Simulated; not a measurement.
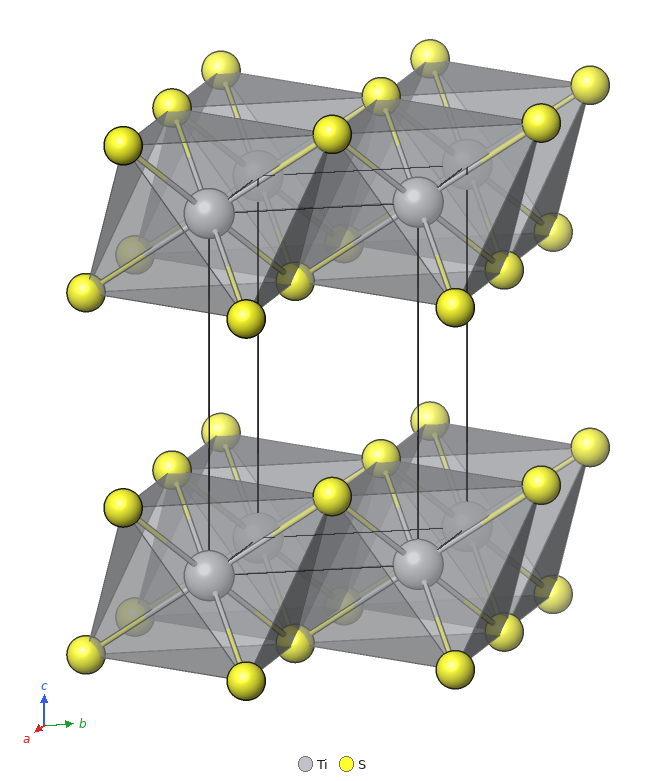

Polyhedral model, viewed slightly off an axis. One conventional unit cell is framed, with atoms on its boundary repeated. Some atoms of the next cells are drawn as well.

TiS₂, cadmium iodide (CdI₂, 1T) type, space group P-3m1 (No. 164), a = 3.508 Å, b = 3.508 Å, c = 5.903 Å, α = 90.00°, β = 90.00°, γ = 120.00°. It goes back to a structure type filled with these elements by a generator (whether the compound takes this form wasn't checked). The cell was then strained or its atoms displaced on purpose. A calculation with the program used it as input.

This one geometry was computed with an electronic-structure code (DFT, plane waves, PAW) at three levels of theory: PBE, HSE06 and r2SCAN.

> Which level gives the highest pressure at this volume, and what does that say about its equilibrium volume?

Highest: PBE (-1.9 GPa), which points to the largest equilibrium volume. Lowest, with the smallest volume: HSE06 (-3.6 GPa). Levels within 0.5 GPa of each other can't be told apart.

> How does the band gap change with the level of theory?

PBE: a gap of 0.25 eV, indirect; r2SCAN: a gap of 0.48 eV, indirect; HSE06: a gap of 1.01 eV, indirect.

> Collect the results in a table.

| level | cutoff (eV) | k-mesh of the run's cell | gap (eV) | pressure (GPa) |
| --- | --- | --- | --- | --- |
| PBE | 420 | 12×12×4 | 0.25 | -1.9 |
| HSE06 | 420 | 6×6×4 | 1.01 | -3.6 |
| r2SCAN | 500 | 12×12×4 | 0.48 | -2.8 |

Gaps are taken on the k-mesh, the band path or extra points of each run.

Wall times with 3 atoms in the input: PBE single point, 1.5 s; r2SCAN single point, 4.2 s; HSE06 single point, 41 s. They ran on 4 threads (processor not recorded). Launch command: `dft run input.yaml --threads 4 --pin off --max-ram 3686MiB --backend cpu --events-out ev --progress --plain --runs-dir out`. This isn't a like-for-like benchmark. The program was a development build.
